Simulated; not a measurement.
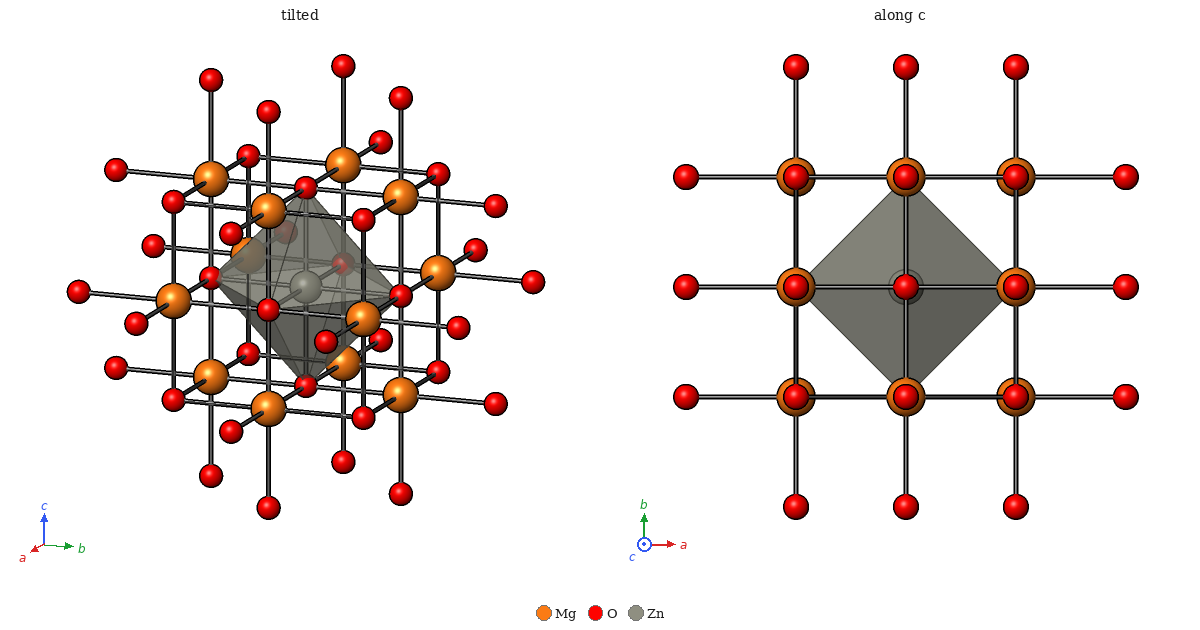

A polyhedral rendering, viewed slightly off an axis and along the c axis. The wireframe shows the conventional unit cell. Some neighbours outside the box are added.

Mg$_{3}$ZnO$_{4}$, space group Pm-3m (No. 221), a = 4.223 Å, b = 4.223 Å, c = 4.223 Å, α = 90.00°, β = 90.00°, γ = 90.00°. Source of the structure: a structure type filled with these elements by a generator (whether the compound takes this form wasn't checked). Earlier steps of the study, as a rule a relaxation of our own, may have changed the cell and positions, so they can lie some per cent off the listed ones. An electronic-structure calculation with the program was run on it.

This one geometry was computed with an electronic-structure code (DFT, plane waves, PAW) at four levels of theory: HSE06, PBE0, r2SCAN and PBE. It was relaxed beforehand with r2SCAN.

Which level gives the highest pressure at this volume, and what does that say about its equilibrium volume?

Answer. Highest: PBE (6.2 GPa), which points to the largest equilibrium volume. Lowest, with the smallest volume: HSE06 (-0.1 GPa), PBE0 (0.0 GPa) and r2SCAN (0.0 GPa). Levels within 0.5 GPa of each other can't be told apart.

How does the band gap change with the level of theory?

Answer. PBE: a gap of 2.34 eV, indirect; r2SCAN: a gap of 3.05 eV, indirect; HSE06: a gap of 4.21 eV, indirect; PBE0: a gap of 4.93 eV, indirect.

Collect the results in a table.

Answer.
| level | cutoff (eV) | k-mesh of the run's cell | gap (eV) | pressure (GPa) |
| --- | --- | --- | --- | --- |
| HSE06 | 420 | 4×4×4 | 4.21 | -0.1 |
| PBE0 | 420 | 4×4×4 | 4.93 | 0.0 |
| r2SCAN | 500 | 6×6×6 | 3.05 | 0.0 |
| PBE | 420 | 6×6×6 | 2.34 | 6.2 |

Gaps are taken on the k-mesh, the band path or extra points of each run.

Wall times with 8 atoms in the input: PBE band structure, 2.9 s on 2 threads; r2SCAN single point, 3.6 s on 2 threads; PBE0 single point, 27 s on one NVIDIA H100 GPU, with 2 threads; HSE06 single point, 39 s on one NVIDIA H100 GPU, with 2 threads. They ran on 2 threads of AMD EPYC 7R13 (Zen 3), plus one NVIDIA H100 GPU for 2 of the runs. The times give a sense of scale, and aren't a controlled comparison. The hosts were shared with other jobs. The program was a development build.
